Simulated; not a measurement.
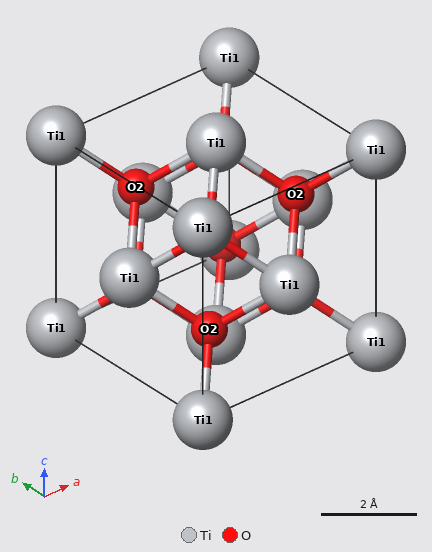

This is a crystal of TiO₂ (built on the fluorite type) at its r2SCAN-relaxed geometry. Style: ball-and-stick. Shown: the conventional cell (4 times the calculation's cell), from a free direction. Lengths and directions refer to the drawn axes.

These are results of an electronic-structure code, DFT, PBE, plane waves, PAW, not measurements. Set-up: plane-wave cutoff 420 eV; k-point mesh 10 × 10 × 10; occupations fermi dirac; smearing width 0.02 eV; no spin polarisation.

Now this is done to it. The cell is strained by +0.6 % along c and −2.0 % across it (volume −3.4 %). The atoms and the free axis were relaxed with r2SCAN under that strain, and this is a single point on that geometry.

The input:
```yaml
crystal:
  lattice:
    - [0.0, 2.3488907075, 2.410037078]
    - [2.3488907075, 0.0, 2.410037078]
    - [2.3488907075, 2.3488907075, 0.0]
  atoms:
    - { symbol: Ti, position: [0.0, 0.0, 0.0] }
    - { symbol: O, position: [0.25, 0.25, 0.25] }
    - { symbol: O, position: [0.75, 0.75, 0.75] }
kpoints:
  mp_grid: { grid: [10, 10, 10] }
  band_path:
    path:
      - [0.0, 0.0, 0.0]
      - [0.5, 0.0, 0.5]
      - [0.625, 0.25, 0.625]
      - [0.375, 0.375, 0.75]
      - [0.5, 0.5, 0.5]
      - [0.5, 0.25, 0.75]
      - [0.0, 0.5, 0.5]
    npoints: 1
hamiltonian:
  xc: pbe
scf:
  occupations: { method: fermi_dirac, width: 0.02 }
  n_extra_bands: 4
output:
  forces: true
  stress: true
  eigenvalues: true
```

Launched with:
```bash
dft run input.yaml --threads 2 --pin off --max-ram 2211MiB --backend cpu --events-out ev --progress --plain --runs-dir out
```

Q: What is the effect?

A: The energy rises by 28.3 meV per atom. Pressure: 5.9 GPa before, 16.2 GPa after. The principal stresses (compression positive) are 6.5 GPa along c and 21.1 GPa across it. All forces vanish by symmetry. The band gap goes from 1.14 to 0.99 eV. Near-neighbour distances before and after: O–Ti 2.076 → 2.052 Å. The space group (tolerance 0.01 Å) goes from Fm-3m (No. 225) to I4/mmm (No. 139).

Drawn alike, the variant:

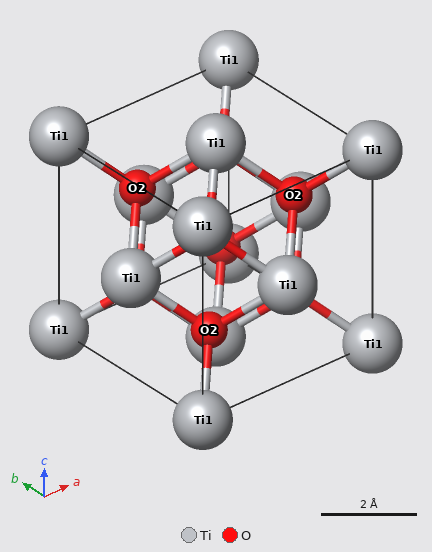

Of two timed runs behind this (PBE single point; inputs of 3 atoms), the shorter took 5.5 s of wall time and the longer 8.3 s, on 2 threads (processor not recorded). The program was a development build.
